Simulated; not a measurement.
**Geometry relaxation of Cu (part 1 of 2)**

System: Cu (P6/mmm, 3 atoms in the cell).
Method: DFT, PBE, PAW with the program's default frozen-core files, scalar-relativistic, no spin polarisation.

The structure was built on a prototype by a generator; it need not be a known phase. Its volume is 0.90 times that of the source entry. It belongs to a series of runs on one base structure; here: omega relaxed under pressure, PAW files.

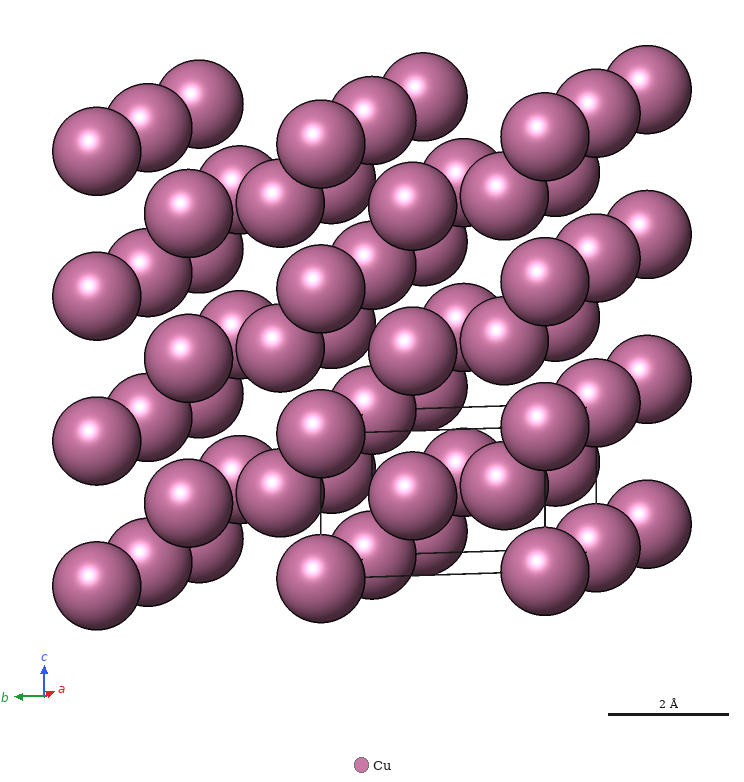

*The starting structure (spheres-only view of the cell of the calculation, repeated 2 × 2 × 3, seen at an oblique angle).*

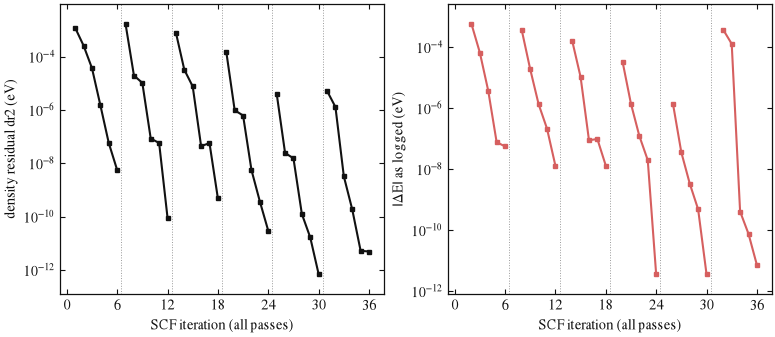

*Convergence of the self-consistent field: density residual dr2 and size of the energy change against the SCF iteration. The dotted lines part the SCF passes of the relaxation: geometry steps, rejected trials and re-solves on a re-selected basis.*

The 6 passes take 6 iterations each, 36 in all.

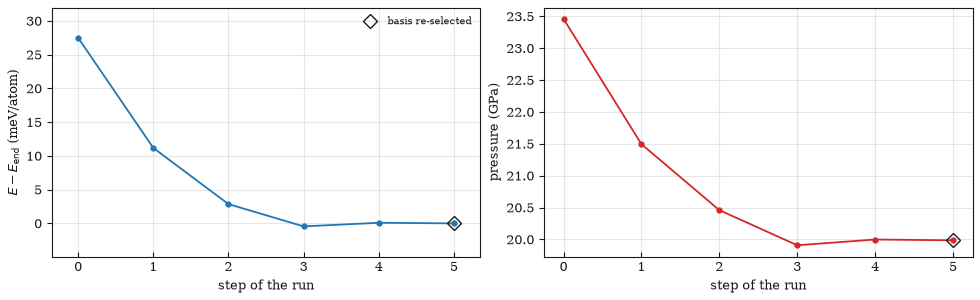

*Progress of the relaxation, step by step (the first geometry is step 0 here and step 1 in the log).*

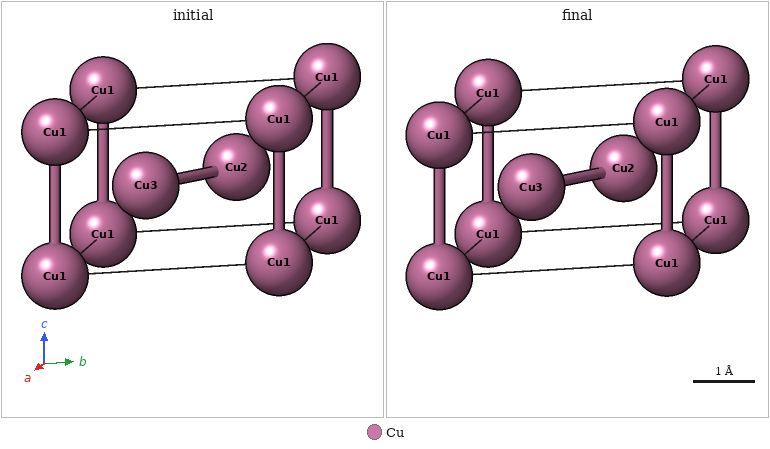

*Before (left) and after (right) the relaxation, at one scale (ball-and-stick view of the cell of the calculation, seen slightly off an axis).*

The atoms keep their places relative to the cell (all moves are under 0.005 Å). Cell: a = b 3.915 → 3.976 Å (+1.5 %), c 2.428 → 2.386 Å (−1.7 %). Volume +1.3 %. Among the contacts that change: Cu1–Cu1 2.428 → 2.386 Å, Cu2–Cu3 2.261 → 2.295 Å. The space group stays P6/mmm (No. 191). Over 4 geometry steps the energy falls by 27.4 meV per atom. All forces vanish by symmetry, so only the cell relaxes. Pressure: 23.46 GPa at the start and 19.99 GPa at the end. A last SCF at the same geometry on a re-selected plane-wave basis shifts the energy by −0.1 meV per atom. (Atoms are counted from 1 in the order of the input.)

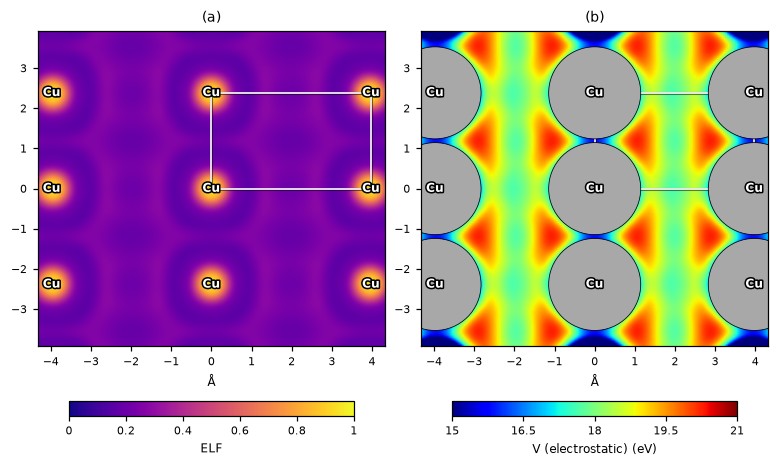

*(a) ELF; (b) electrostatic potential energy of an electron on the (100) plane of the conventional cell. Grey discs, where drawn, cover atomic cores.*

The section cuts through Cu sites. Cu–Cu (2.39 Å): the ELF is about 0.20 at the midpoint; no localised pair between them. The strong features right at Cu lie inside the PAW spheres (semicore, d or f shells) and say nothing about bonding. Outside the cores the potential energy rises away from the atoms and is highest about 1.5 Å from the nearest atoms; outside the discs it spans about 4 eV, and its zero is arbitrary. The fields are those of the smooth PAW valence density.

The input and output of the run follow.

Input
```yaml
crystal:
  lattice:
    - [3.9153943534, 0.0, 0.0]
    - [-1.9576971767, 3.3908309759, 0.0]
    - [0.0, 0.0, 2.4275444991]
  atoms:
    - { symbol: Cu, position: [0.0, 0.0, 0.0] }
    - { symbol: Cu, position: [0.3333333333, 0.6666666667, 0.5] }
    - { symbol: Cu, position: [0.6666666667, 0.3333333333, 0.5] }
kpoints:
  mp_grid: { grid: [9, 9, 13] }
scf:
  occupations: { method: fermi_dirac, width: 0.1 }
hamiltonian:
  xc: pbe
  pseudopotentials: { kind: paw }
output:
  forces: true
  stress: true
  eigenvalues: true
  write_density: true
  write_potential: true
  elf: true
  volumetric_format: npy
relax:
  f_tol: 0.005
  max_steps: 40
  cell: { p_target: 20.0, stress_tol: 0.03 }
```

Launch command:
```bash
dft run input.yaml --threads 1 --pin off --max-ram 3584MiB --backend cpu --events-out ev --progress --plain --runs-dir out
```

What the program printed
```
Engine: dft, x86_64-unknown-linux-gnu
Pseudopotentials: kind: paw
Pseudopotential: Cu, paw, valence charge 19, recommended cutoff 420 eV (normal), Cu.paw
Functional definition: PBE
  parameter kappa = 0.804
  parameter beta = 0.06672455060314922
  exchange = pbe_x(kappa = kappa, mu = beta*pi^2/3)
  correlation = pbe_c(beta = beta)
Crystal: 3 atoms, lattice volume = 32.229 Å³
Basis set: ecut = 420 eV, 621 PW (Γ), exchange–correlation on 54×54×36 points (8 copies of the dense FFT grid, shifted against one another)
Bands: 35, of which v1, the nominal top of the filled ones, is band 29 counted from 1 (28 counted from 0)
Symmetry: 24 space group operations
Space group: P6/mmm (ITA 191), of the structure as read, at distance tolerance 3.2e-5 Å
k-points: 84 of 1053
Non-local potential: Cu, projectors of the file, l = 0: 3, l = 1: 2, l = 2: 3, l = 3: 1
PAW form: soft (Blöchl's): semilocal exchange-correlation on the pseudo side does not see the compensation charge
PAW one-centre angular grid: Cu, 590 points (default); XC on 64 Gauss nodes
Initial density: superposition of atomic densities (neutral atoms: chi_scale 0, normalization atom), corrected by the library's trained network
Initial wavefunctions: pseudopotential atomic-orbital guess
Functional: x = pbe(κ = 0.804, μ = 0.2195149727645171), c = pbe(β = 0.06672455060314922)
SCF iter   1: F=—  HF=-19875.006717 eV  |F-HF|=—  |Δ(HF+E_count)|=         —  Δρ=2.70e-3  dr2=1.21e-3  ethr=1.77e-3  ⟨swp⟩=5.4  Hψ=9823  notcnv=0  defer=36
preconditioner: auto → none  [metal: Δε(μ)=0.030 eV  Ē_g=11.765 eV  σ=0.100 eV  W_gap=0.08  n_scr=8 (ndim 8)  ℏωp=37.6 eV  f_vac=0.000  D(μ)=0.90/eV (n_scr^D=6)  sad-step TF]
SCF iter   2: F=—  HF=-19875.007301 eV  |F-HF|=—  |Δ(HF+E_count)|=   5.83e-4  Δρ=1.29e-3  dr2=2.61e-4  ethr=2.13e-6  ⟨swp⟩=2.1  Hψ=5459  notcnv=0  defer=36
SCF iter   3: F=—  HF=-19875.007368 eV  |F-HF|=—  |Δ(HF+E_count)|=   6.68e-5  Δρ=4.63e-4  dr2=3.73e-5  ethr=4.57e-7  ⟨swp⟩=2.1  Hψ=3926  notcnv=0  defer=36
SCF iter   4: F=—  HF=-19875.007364 eV  |F-HF|=—  |Δ(HF+E_count)|=   3.75e-6  Δρ=9.79e-5  dr2=1.53e-6  ethr=6.54e-8  ⟨swp⟩=2.0  Hψ=4139  notcnv=0  defer=36
SCF iter   5: F=—  HF=-19875.007364 eV  |F-HF|=—  |Δ(HF+E_count)|=   7.77e-8  Δρ=2.29e-5  dr2=5.83e-8  ethr=2.68e-9  ⟨swp⟩=2.0  Hψ=4162  notcnv=0  defer=36
SCF iter   6: F=-19875.007364 eV  HF=-19875.007364 eV  |F-HF|=8.97e-9  |Δ(HF+E_count)|=   5.59e-8  Δρ=5.84e-6  dr2=5.66e-9  ethr=1.02e-10  ⟨swp⟩=10.1  Hψ=18807  notcnv=0
SCF 1 converged in 6 iterations: F = -19875.007364 eV  dr2 = 5.66e-9
  greatest PAW one-centre occupation: 1.000 electrons in one spin orbital (limit 2), on the Cu atom at site 0 (counted from 0), in its partial waves of l = 0
relax step   1: F+E_penalty+E_count = -19875.00736393 eV  Δ(F+E_penalty+E_count) = +0.000e0 eV  max|allowed force component| = 9.252e-18 eV/Å  Δτ_max = 0.0000 Å  P = +23.462 GPa  Ω = 32.229 Å³  (6 SCF iters, dr2 threshold 1.00e-7 eV, accepted)
Crystal: 3 atoms, lattice volume = 32.467 Å³
Initial density: handed on by an earlier stage of this run
Initial wavefunctions: those handed on with the density
iter 1 solved again at ethr=2.97e-6 eV; its pass at ethr=3.10e-3 eV (dr2=1.69e-3 eV) is discarded
SCF iter   1: F=—  HF=-19875.056722 eV  |F-HF|=—  |Δ(HF+E_count)|=         —  Δρ=2.92e-3  dr2=1.70e-3  ethr=2.97e-6  ⟨swp⟩=1.6  Hψ=13267  notcnv=0
preconditioner: auto → none  [metal: Δε(μ)=0.111 eV  Ē_g=11.706 eV  σ=0.100 eV  W_gap=0.27  n_scr=8 (ndim 8)  ℏωp=37.4 eV  f_vac=0.000  D(μ)=0.89/eV (n_scr^D=6)]
SCF iter   2: F=—  HF=-19875.056367 eV  |F-HF|=—  |Δ(HF+E_count)|=   3.55e-4  Δρ=4.36e-4  dr2=1.97e-5  ethr=2.97e-6  ⟨swp⟩=2.2  Hψ=4110  notcnv=0
SCF iter   3: F=—  HF=-19875.056348 eV  |F-HF|=—  |Δ(HF+E_count)|=   1.90e-5  Δρ=2.34e-4  dr2=1.04e-5  ethr=3.46e-8  ⟨swp⟩=2.0  Hψ=5120  notcnv=0
iter 4 did not close the SCF: its close was put off for the readings that it lacked (scf_convergence_deferred on its scf_iter line)
SCF iter   4: F=-19875.056347 eV  HF=-19875.056347 eV  |F-HF|=1.67e-7  |Δ(HF+E_count)|=   1.36e-6  Δρ=3.15e-5  dr2=8.54e-8  ethr=1.82e-8  ⟨swp⟩=2.2  Hψ=3995  notcnv=0
iter 5 did not close the SCF: its close was put off for the readings that it lacked (scf_convergence_deferred on its scf_iter line)
SCF iter   5: F=-19875.056347 eV  HF=-19875.056347 eV  |F-HF|=8.21e-8  |Δ(HF+E_count)|=   2.15e-7  Δρ=1.84e-5  dr2=5.81e-8  ethr=1.50e-10  ⟨swp⟩=2.0  Hψ=5343  notcnv=0
SCF iter   6: F=-19875.056347 eV  HF=-19875.056347 eV  |F-HF|=1.31e-10  |Δ(HF+E_count)|=   1.31e-8  Δρ=8.29e-7  dr2=9.23e-11  ethr=1.02e-10  ⟨swp⟩=5.2  Hψ=16827  notcnv=0
SCF 2 converged in 6 iterations: F = -19875.056347 eV  dr2 = 9.23e-11
relax step   2: F+E_penalty+E_count = -19875.05634680 eV  Δ(F+E_penalty+E_count) = -4.898e-2 eV  max|allowed force component| = 5.551e-17 eV/Å  Δτ_max = 0.0000 Å  P = +21.496 GPa  Ω = 32.467 Å³  energy of the carried Pulay correction = -1.953e-4 eV  (6 SCF iters, dr2 threshold 3.00e-7 eV, accepted)
Crystal: 3 atoms, lattice volume = 32.593 Å³
Basis set: ecut = 420 eV, 643 PW (Γ), exchange–correlation on 54×54×36 points (8 copies of the dense FFT grid, shifted against one another)
iter 1 solved again at ethr=1.39e-6 eV; its pass at ethr=3.10e-3 eV (dr2=7.90e-4 eV) is discarded
SCF iter   1: F=—  HF=-19875.081514 eV  |F-HF|=—  |Δ(HF+E_count)|=         —  Δρ=2.12e-3  dr2=7.95e-4  ethr=1.39e-6  ⟨swp⟩=2.0  Hψ=15525  notcnv=0
preconditioner: auto → none  [metal: Δε(μ)=0.052 eV  Ē_g=11.665 eV  σ=0.100 eV  W_gap=0.13  n_scr=8 (ndim 8)  ℏωp=37.4 eV  f_vac=0.000  D(μ)=0.87/eV (n_scr^D=6)]
SCF iter   2: F=—  HF=-19875.081351 eV  |F-HF|=—  |Δ(HF+E_count)|=   1.63e-4  Δρ=5.52e-4  dr2=3.24e-5  ethr=1.39e-6  ⟨swp⟩=2.3  Hψ=4097  notcnv=0
SCF iter   3: F=—  HF=-19875.081340 eV  |F-HF|=—  |Δ(HF+E_count)|=   1.06e-5  Δρ=2.28e-4  dr2=7.67e-6  ethr=5.69e-8  ⟨swp⟩=2.0  Hψ=4236  notcnv=0
iter 4 did not close the SCF: its close was put off for the readings that it lacked (scf_convergence_deferred on its scf_iter line)
SCF iter   4: F=-19875.081340 eV  HF=-19875.081340 eV  |F-HF|=4.63e-8  |Δ(HF+E_count)|=   8.92e-8  Δρ=2.01e-5  dr2=4.44e-8  ethr=1.35e-8  ⟨swp⟩=2.4  Hψ=4007  notcnv=0
iter 5 did not close the SCF: its close was put off for the readings that it lacked (scf_convergence_deferred on its scf_iter line)
SCF iter   5: F=-19875.081340 eV  HF=-19875.081340 eV  |F-HF|=7.77e-8  |Δ(HF+E_count)|=   9.78e-8  Δρ=1.85e-5  dr2=5.73e-8  ethr=7.78e-11  ⟨swp⟩=2.0  Hψ=5347  notcnv=0
SCF iter   6: F=-19875.081340 eV  HF=-19875.081340 eV  |F-HF|=8.59e-10  |Δ(HF+E_count)|=   1.32e-8  Δρ=1.88e-6  dr2=4.86e-10  ethr=7.78e-11  ⟨swp⟩=5.7  Hψ=17548  notcnv=0
SCF 3 converged in 6 iterations: F = -19875.081340 eV  dr2 = 4.86e-10
relax step   3: F+E_penalty+E_count = -19875.08134026 eV  Δ(F+E_penalty+E_count) = -2.499e-2 eV  max|allowed force component| = 8.943e-17 eV/Å  Δτ_max = 0.0000 Å  P = +20.461 GPa  Ω = 32.593 Å³  energy of the carried Pulay correction = -2.776e-4 eV  (6 SCF iters, dr2 threshold 3.00e-7 eV, accepted)
Crystal: 3 atoms, lattice volume = 32.672 Å³
iter 1 solved again at ethr=2.93e-7 eV; its pass at ethr=3.10e-3 eV (dr2=1.67e-4 eV) is discarded
SCF iter   1: F=—  HF=-19875.091286 eV  |F-HF|=—  |Δ(HF+E_count)|=         —  Δρ=8.50e-4  dr2=1.52e-4  ethr=2.93e-7  ⟨swp⟩=2.0  Hψ=12529  notcnv=0
preconditioner: auto → none  [metal: Δε(μ)=0.066 eV  Ē_g=11.639 eV  σ=0.100 eV  W_gap=0.16  n_scr=8 (ndim 8)  ℏωp=37.3 eV  f_vac=0.000  D(μ)=0.88/eV (n_scr^D=6)]
SCF iter   2: F=—  HF=-19875.091253 eV  |F-HF|=—  |Δ(HF+E_count)|=   3.35e-5  Δρ=8.68e-5  dr2=9.80e-7  ethr=2.66e-7  ⟨swp⟩=2.1  Hψ=3947  notcnv=0
SCF iter   3: F=—  HF=-19875.091251 eV  |F-HF|=—  |Δ(HF+E_count)|=   1.40e-6  Δρ=4.95e-5  dr2=6.23e-7  ethr=1.72e-9  ⟨swp⟩=2.1  Hψ=5142  notcnv=0
iter 4 did not close the SCF: its close was put off for the readings that it lacked (scf_convergence_deferred on its scf_iter line)
SCF iter   4: F=-19875.091251 eV  HF=-19875.091251 eV  |F-HF|=1.39e-8  |Δ(HF+E_count)|=   1.23e-7  Δρ=8.27e-6  dr2=5.60e-9  ethr=1.09e-9  ⟨swp⟩=2.0  Hψ=4218  notcnv=0
iter 5 did not close the SCF: its close was put off for the readings that it lacked (scf_convergence_deferred on its scf_iter line)
SCF iter   5: F=-19875.091251 eV  HF=-19875.091251 eV  |F-HF|=2.84e-10  |Δ(HF+E_count)|=   1.99e-8  Δρ=1.60e-6  dr2=3.71e-10  ethr=9.83e-12  ⟨swp⟩=2.0  Hψ=5345  notcnv=0
SCF iter   6: F=-19875.091251 eV  HF=-19875.091251 eV  |F-HF|=4.00e-11  |Δ(HF+E_count)|=  3.64e-12  Δρ=4.40e-7  dr2=2.96e-11  ethr=1.00e-12  ⟨swp⟩=4.8  Hψ=15114  notcnv=0
SCF 4 converged in 6 iterations: F = -19875.091251 eV  dr2 = 2.96e-11
relax step   4: F+E_penalty+E_count = -19875.09125130 eV  Δ(F+E_penalty+E_count) = -9.911e-3 eV  max|allowed force component| = 2.220e-16 eV/Å  Δτ_max = 0.0000 Å  P = +19.910 GPa  Ω = 32.672 Å³  energy of the carried Pulay correction = -3.515e-4 eV  (6 SCF iters, dr2 threshold 3.00e-7 eV, accepted)
```

Run time: the run behind this (3 atoms in its input) took 23 s (wall time) on one thread of Intel Xeon Platinum 8488C (Sapphire Rapids), with a peak memory of 0.42 GiB. The host was shared, so the time is rough. The program was a development build.
